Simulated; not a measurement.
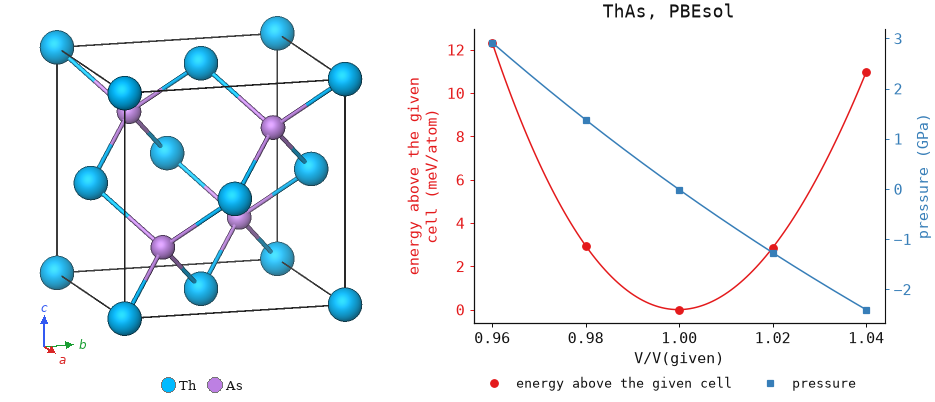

Plotted: energy above the given cell and pressure against V/V(given) for ThAs, space group F-43m (No. 216) (cell built by us, not taken from a database). The conventional cell is drawn beside the plot.

Cell as given: a = 4.633 Å, b = 4.633 Å, c = 4.633 Å, α = 60.00°, β = 60.00°, γ = 60.00°; 2 atoms.

Calculation: plane-wave density functional theory, PAW datasets, Gaussian smearing 0.05 eV: equation of state, the given cell scaled in volume with shape and atoms relaxed at each volume (as far as symmetry leaves them free); third-order Birch-Murnaghan fit. Level: PBEsol, no spin polarisation.

- PAW set: soft_2
- wave cutoff: 420 eV
- k mesh: 8×8×8
- symmetry use: detected

V(given) is 35.16 Å³/atom.

Give the values behind the plot as a table.

```
V/V(given)  energy above the given cell (meV/atom)  pressure (GPa)
      0.96                                   12.33           2.917
      0.98                                    2.95           1.379
      1.00                                    0.00          -0.012
      1.02                                    2.86          -1.268
      1.04                                   10.96          -2.404
```

Run times: 5 of the runs behind this (PBEsol single point; inputs of 2 atoms) needed 1.2 to 6.5 s of wall time each (median 1.4 s), on 4 threads of Arm Neoverse V1. Launch command: `dft run input.yaml --threads 4 --pin off --max-ram 4096MiB --backend cpu --events-out ev --progress --plain --runs-dir out`. The hosts were shared with other jobs. The program was a development build.
